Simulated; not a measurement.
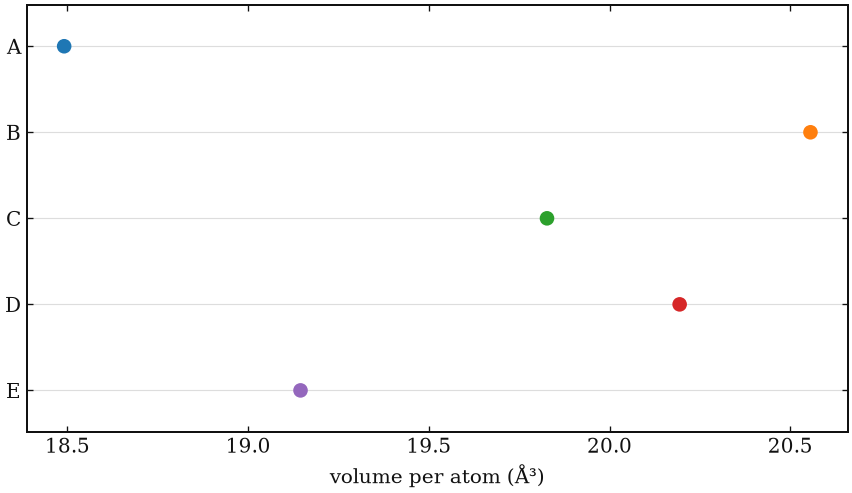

The figure shows the volume per atom by functional for ZnS. The labels are replaced by letters. In alphabetical order the cases are: HSE06; LDA; PBE; PBEsol; r2SCAN.

Computed with an electronic-structure code: relaxed lattice of one prototype by several density functionals, zero stress, symmetry kept, spin-unpolarised plane waves.

prototype h-MgO (five-fold); atoms in cell 4; periodic directions 3.

**Which letter stands for which functional?**

A: LDA (18.5 Å³); B: PBE (20.6 Å³); C: r2SCAN (19.8 Å³); D: HSE06 (20.2 Å³); E: PBEsol (19.1 Å³).

Run times: 5 timed runs behind this needed 18 s to 9.1 min of wall time each (median 46 s), on 2 threads of Intel Xeon at 2.5 GHz (Skylake/Cascade Lake). Shared hosts; development build.
